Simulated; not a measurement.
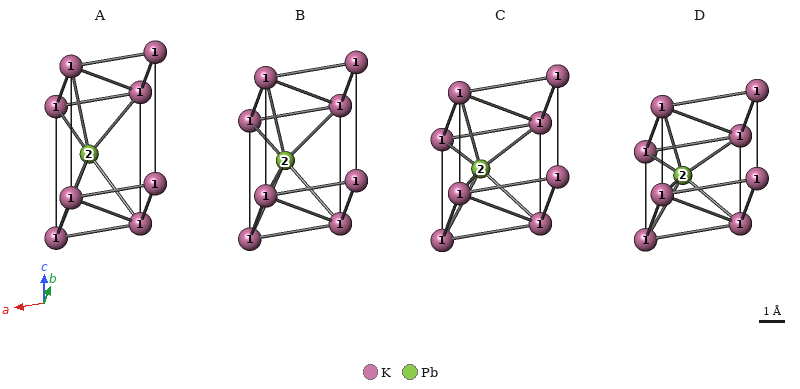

4 geometries from one relaxation of a crystal of KPb (built on the tungsten carbide_187 type) (coarse preliminary run), in shuffled order. Style: ball-and-stick. Shown: the cell of the calculation, from a free direction.

Case: tungsten carbide type (P-6m2, No. 187).

These are results of DFT r2SCAN, scalar-relativistic, plane waves, PAW, not measurements. (plane-wave cutoff 500 eV; k-point mesh 6 × 6 × 4; occupations gaussian; smearing width 0.1 eV; no spin polarisation; cell and atoms relaxed; force threshold 0.04 eV/Å; at most 70 steps)

Question: Put them in the order of the run, from the start to the converged end.

Answer: D, C, B, A. They are steps 0, 3, 7, 14, at +588 meV per atom, +248 meV per atom, +94.7 meV per atom relative to the last. Over 12 accepted moves (14 points after the start) the energy falls by 588 meV per atom. All forces vanish by symmetry, so only the cell relaxes. The pressure goes from 10.19 to −0.01 GPa. The SCF was repeated twice at an unchanged geometry on a basis and grid sized afresh for the cell, which shifted the energy by 34.6 meV per atom at most. No atom moves by more than 0.005 Å relative to the cell. The drawn cell changes as follows: a = b 4.163 → 3.697 Å (−11.2 %), c 4.061 → 6.069 Å (+49.5 %); the volume changes by +17.8 %. Some distances before and after: K1–Pb2 3.147 → 3.710 Å, K1–K1 4.163 → 3.697 Å. Bond angles that change, for instance: K1–Pb2–K1 80.4° → 109.8°, K1–Pb2–K1 82.8° → 59.8°, K1–Pb2–K1 135.1° → 146.6°. The space group stays P-6m2 (No. 187).

Limits of the set-up: the k-point mesh is coarse for a cell with partly filled bands.

The r2SCAN cell relaxation behind this (2 atoms in its input) took 93 s on one thread of Intel Xeon Platinum 8488C (Sapphire Rapids), with a peak memory of 0.52 GiB. Launch command: `dft run input.yaml --threads 1 --pin off --max-ram 2560MiB --backend cpu --events-out ev --progress --plain --runs-dir out`. The host was shared, so the time is rough. The program was a development build.
